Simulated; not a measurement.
## Geometry relaxation, with input and output: SiC (part 2 of 2)

Continued. System: SiC (8 atoms in the cell). Method: DFT, PBE, plane waves, PAW, no spin polarisation; cutoff 420 eV, 12×12×3 k-mesh, Gaussian smearing of 0.02 eV. The structure was built on a prototype by a generator; it need not be a known phase.

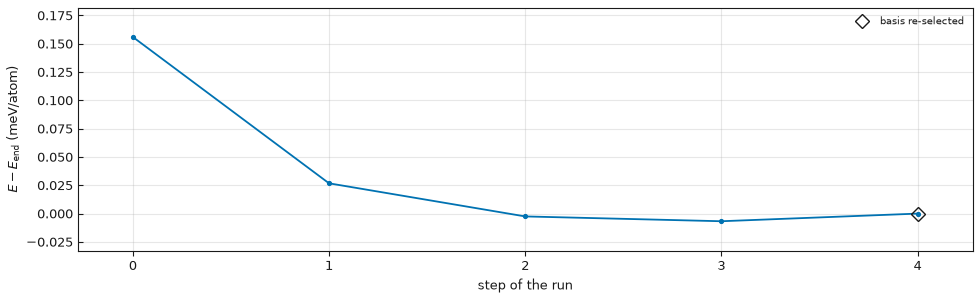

Progress of the relaxation, step by step (the first geometry is step 0 here and step 1 in the log). The largest moves relative to the cell, 0.004 Å, are those of C2 and C6. By element the largest moves are C 0.004 Å, Si 0.002 Å. The space group stays P6_3mc (No. 186). The energy falls by 0.2 meV per atom in 3 geometry steps. Largest force component: 0.11 eV/Å at the start, 0.0028 eV/Å at the end. Pressure: −0.10 GPa at the start and 0.00 GPa at the end. A last SCF at the same geometry on a re-selected plane-wave basis shifts the energy by +0.0 meV per atom. (Atoms are counted from 1 in the order of the input.)

```
basis re-selected at this cell: Δ(F+E_penalty+E_count) = +5.409e-5 eV, ΔP = -0.001 GPa vs the last step (what re-selecting the basis moved, of the pressure what is left beyond the Pulay correction that the steps carried, after the strain that the cell walked since its last selection, with what the two solves' SCF thresholds leave and, on support functions, any second-order correction that the steps lacked; it is no measure of the basis error at this ecutwfc). This SCF's stress stands 2.90e-2 GPa from its target on what of the cell is left free (relax.cell.stress_tol is 5.00e-2 GPa) and its largest allowed force component is 2.84e-3 eV/Å (relax.f_tol is 1.00e-2 eV/Å): within both
SCF converged after 8 iterations
Free energy (F): -3548.646357 eV
Harris-Foulkes:  -3548.646357 eV  (|F-HF|=1.82e-12)
Internal energy: -3548.646357 eV  (E = F + TS)
E sigma→0 (E₀):  -3548.646357 eV
Fermi energy:    10.475055 eV
--- Per-component energies (eV) ---
  E_band       = 110.124694
  E_kinetic    = 539.772183
  E_local      = -422.791464  (includes V_loc(G=0)·N_el)
  E_nonlocal   = 206.615344
  E_hartree    = 129.637104
  E_xc         = -421.022106
  E_vxc        = -436.194518  (∫ρ·V_xc dr)
  E_paw        = -2448.067088  (= ΣΔE_a)
  E_vpaw       = -36.551108  (= ΣTr[D̂ρ^β])
  E_aug_tail   = 0.000048  (compensation charges beyond the density's cutoff)
  E_ewald      = -1132.790379
  E_smearing   = -0.000000  (= −TS)
  E_closure    = 0.000000  (closes the sum)
  Σ components = -3548.646357   (vs F -3548.646357, Δ=0.00e0)
--- Forces (eV/Å), atoms counted from 1 ---
  atom   1  Si     0.00000000    -0.00000000     0.00048876
  atom   2  C      0.00000000    -0.00000000    -0.00064304
  atom   3  Si    -0.00000000     0.00000000     0.00284098
  atom   4  C      0.00000000    -0.00000000    -0.00268671
  atom   5  Si    -0.00000000     0.00000000     0.00048876
  atom   6  C     -0.00000000     0.00000000    -0.00064304
  atom   7  Si     0.00000000    -0.00000000     0.00284098
  atom   8  C      0.00000000     0.00000000    -0.00268671
  max |Σ_I F_I| component: 9.07e-9 eV/Å
--- Stress (GPa, compression-positive) ---
        0.011535      -0.000000       0.000000
       -0.000000       0.011535      -0.000000
        0.000000      -0.000000      -0.029015
  P = ⅓ Tr σ = -0.0020 GPa (-0.020 kbar)
--- Band table (eV; the first three rows and the last of 38) ---
  k-point 0: bands = ["-6.0024", "-4.8393", "-4.8034", "-2.4908", "0.8354", "5.0101", "5.0496", "8.1828", "8.1828", "8.6415", "8.6415", "8.7816", "8.7816", "9.3127", "9.3630", "9.3630", "14.3195", "14.8988", "15.4639", "15.5374", "16.2454", "16.2454", "16.2942", "16.2942"]
  k-point 1: bands = ["-5.8682", "-5.4697", "-3.9628", "-3.0210", "1.5833", "3.1633", "6.9404", "8.2472", "8.2472", "8.4293", "8.4293", "8.5824", "9.0234", "9.0234", "9.2668", "9.2668", "14.4146", "14.6725", "15.8178", "15.8737", "16.3148", "16.3148", "16.3342", "16.3342"]
  k-point 2: bands = ["-5.8831", "-4.7241", "-4.6876", "-2.3900", "0.9441", "5.0459", "5.0873", "7.5061", "7.9553", "8.1009", "8.2462", "8.5066", "8.6108", "8.9065", "9.2323", "9.3114", "14.6728", "15.2157", "15.4776", "15.7086", "16.1217", "16.1909", "16.4037", "16.6177"]
  k-point 37: bands = ["-1.5385", "-1.3965", "-1.3965", "-1.3958", "2.0239", "2.0703", "2.0703", "2.7108", "3.5474", "3.5474", "4.5911", "4.5911", "6.0778", "6.8480", "6.8480", "7.1622", "12.7480", "12.7480", "15.1944", "15.7642", "15.7642", "16.8309", "18.0826", "18.0826"]
--- Relaxed structure (4 steps of the walk, 4 accepted, 1 SCFs on fresh bases) ---
  F+E_penalty+E_count = -3548.64635682 eV   max|allowed force component| = 2.841e-3 eV/Å   (the final SCF, on the basis selected at the relaxed cell)
  cell:  # Å, volume = 83.9831 Å³
    - [3.094065942609741, -1.1783044793572098e-33, 4.531940305220039e-34]
    - [-1.5470329713048705, 2.67953970728428, -5.742647927361074e-20]
    - [8.925035455038986e-34, -2.176487004825638e-19, 10.12983352299175]
  atoms:
    - { symbol: Si, position: [-2.3132962993824458e-17, -6.945527201533937e-18, -9.458592414675339e-5] }
    - { symbol: C, position: [-2.3114144759942922e-17, -6.907890733770866e-18, 0.18794208243484425] }
    - { symbol: Si, position: [0.33333333333333337, 0.6666666666666667, 0.2498439947242632] }
    - { symbol: C, position: [0.33333333333333337, 0.6666666666666667, 0.4373085087650394] }
    - { symbol: Si, position: [0.6666666666666665, 0.33333333333333337, 0.49990541407585326] }
    - { symbol: C, position: [0.6666666666666665, 0.33333333333333337, 0.6879420824348442] }
    - { symbol: Si, position: [0.33333333333333337, 0.6666666666666667, 0.7498439947242633] }
    - { symbol: C, position: [0.33333333333333337, 0.6666666666666667, 0.9373085087650392] }
```

### Trajectory as extended XYZ (Å, eV, eV/Å), 5 frames, from step=1 to step=5
```
8
Lattice="3.0919 0.0000 0.0000 -1.5460 2.6777 0.0000 0.0000 0.0000 10.1486" Properties=species:S:1:pos:R:3:forces:R:3 step=1 energy=-3548.64511 pressure_GPa=-0.10
Si    0.0000    0.0000    0.0000    0.0000   0.0000  -0.0115
C     0.0000    0.0000    1.9029    0.0000   0.0000   0.1149
Si    0.0000    1.7851    2.5371    0.0000   0.0000  -0.0314
C     0.0000    1.7851    4.4400    0.0000   0.0000  -0.0720
Si    1.5460    0.8926    5.0743    0.0000   0.0000  -0.0115
C     1.5460    0.8926    6.9771    0.0000   0.0000   0.1149
Si    0.0000    1.7851    7.6114    0.0000   0.0000  -0.0314
C     0.0000    1.7851    9.5143    0.0000   0.0000  -0.0720
8
Lattice="3.0955 0.0000 0.0000 -1.5478 2.6808 0.0000 0.0000 0.0000 10.1226" Properties=species:S:1:pos:R:3:forces:R:3 step=2 energy=-3548.64614 pressure_GPa=-0.05
Si    0.0000    0.0000   -0.0013    0.0000   0.0000   0.0040
C     0.0000    0.0000    1.9019    0.0000   0.0000   0.0220
Si    0.0000    1.7872    2.5281    0.0000   0.0000   0.0246
C     0.0000    1.7872    4.4285    0.0000   0.0000  -0.0506
Si    1.5478    0.8936    5.0600    0.0000   0.0000   0.0040
C     1.5478    0.8936    6.9632    0.0000   0.0000   0.0220
Si    0.0000    1.7872    7.5894    0.0000   0.0000   0.0246
C     0.0000    1.7872    9.4899    0.0000   0.0000  -0.0506
8
Lattice="3.0943 0.0000 0.0000 -1.5472 2.6798 0.0000 0.0000 0.0000 10.1291" Properties=species:S:1:pos:R:3:forces:R:3 step=3 energy=-3548.64638 pressure_GPa=-0.02
Si    0.0000    0.0000   -0.0009    0.0000   0.0000  -0.0020
C     0.0000    0.0000    1.9033    0.0000   0.0000   0.0104
Si    0.0000    1.7865    2.5304    0.0000   0.0000   0.0108
C     0.0000    1.7865    4.4301    0.0000   0.0000  -0.0192
Si    1.5472    0.8933    5.0636    0.0000   0.0000  -0.0020
C     1.5472    0.8933    6.9679    0.0000   0.0000   0.0104
Si    0.0000    1.7865    7.5950    0.0000   0.0000   0.0108
C     0.0000    1.7865    9.4947    0.0000   0.0000  -0.0192
8
Lattice="3.0941 0.0000 0.0000 -1.5470 2.6795 0.0000 0.0000 0.0000 10.1298" Properties=species:S:1:pos:R:3:forces:R:3 step=4 energy=-3548.64641 pressure_GPa=-0.00
Si    0.0000    0.0000   -0.0010    0.0000   0.0000   0.0004
C     0.0000    0.0000    1.9038    0.0000   0.0000  -0.0006
Si    0.0000    1.7864    2.5309    0.0000   0.0000   0.0028
C     0.0000    1.7864    4.4299    0.0000   0.0000  -0.0026
Si    1.5470    0.8932    5.0640    0.0000   0.0000   0.0004
C     1.5470    0.8932    6.9687    0.0000   0.0000  -0.0006
Si    0.0000    1.7864    7.5958    0.0000   0.0000   0.0028
C     0.0000    1.7864    9.4948    0.0000   0.0000  -0.0026
8
Lattice="3.0941 0.0000 0.0000 -1.5470 2.6795 0.0000 0.0000 0.0000 10.1298" Properties=species:S:1:pos:R:3:forces:R:3 step=5 energy=-3548.64636 pressure_GPa=-0.00
Si    0.0000    0.0000   -0.0010    0.0000   0.0000   0.0005
C     0.0000    0.0000    1.9038    0.0000   0.0000  -0.0006
Si    0.0000    1.7864    2.5309    0.0000   0.0000   0.0028
C     0.0000    1.7864    4.4299    0.0000   0.0000  -0.0027
Si    1.5470    0.8932    5.0640    0.0000   0.0000   0.0005
C     1.5470    0.8932    6.9687    0.0000   0.0000  -0.0006
Si    0.0000    1.7864    7.5958    0.0000   0.0000   0.0028
C     0.0000    1.7864    9.4948    0.0000   0.0000  -0.0027
```

This output came from the following input.

### Input
```yaml
crystal:
  lattice:
    - [3.0919380094, 0.0, 0.0]
    - [-1.5459690047, 2.677696863, 0.0]
    - [0.0, 0.0, 10.1485804092]
  atoms:
    - { symbol: Si, position: [0.0, 0.0, 0.0] }
    - { symbol: C, position: [0.0, 0.0, 0.1875] }
    - { symbol: Si, position: [0.3333333333, 0.6666666667, 0.25] }
    - { symbol: C, position: [0.3333333333, 0.6666666667, 0.4375] }
    - { symbol: Si, position: [0.6666666667, 0.3333333333, 0.5] }
    - { symbol: C, position: [0.6666666667, 0.3333333333, 0.6875] }
    - { symbol: Si, position: [0.3333333333, 0.6666666667, 0.75] }
    - { symbol: C, position: [0.3333333333, 0.6666666667, 0.9375] }
basis:
  ecutwfc: 420
  xc_grid: 4
kpoints:
  mp_grid: { grid: [12, 12, 3] }
hamiltonian:
  xc: pbe
scf:
  occupations: { method: gaussian, width: 0.02 }
output:
  forces: true
  eigenvalues: true
  stress: true
relax:
  adjacent_minimum: "off"
  f_tol: 0.01
  max_steps: 45
  cell: { stress_tol: 0.05 }
```

Launch command:
```bash
dft run input.yaml --threads 1 --pin off --max-ram 2560MiB --backend cpu --events-out ev --progress --plain --runs-dir out
```

### Key numbers

| quantity | value |
| --- | --- |
| outcome | converged |
| space group (tolerance 0.01 Å) | P6₃mc (186) |
| electrons treated | 32 |
| free energy | −3548.6464 eV |
| Fermi energy | 10.475 eV |
| gap on the k-point mesh | 2.22 eV |
| pressure | 0.00 GPa |
| final volume | 83.98 Å³ |
| largest force (length of the vector) at the end | 0.003 eV/Å |
| final cell | a = 3.094 Å, b = 3.094 Å, c = 10.130 Å, α = 90.00°, β = 90.00°, γ = 120.00° |
| hardware | 1 thread of Arm Neoverse V2, 24 GiB of memory available, shared host |
| wall time | 35 s |
| peak memory | 0.43 GiB |

### Remarks

Settings noted for this run: basis.xc_grid set to 4.
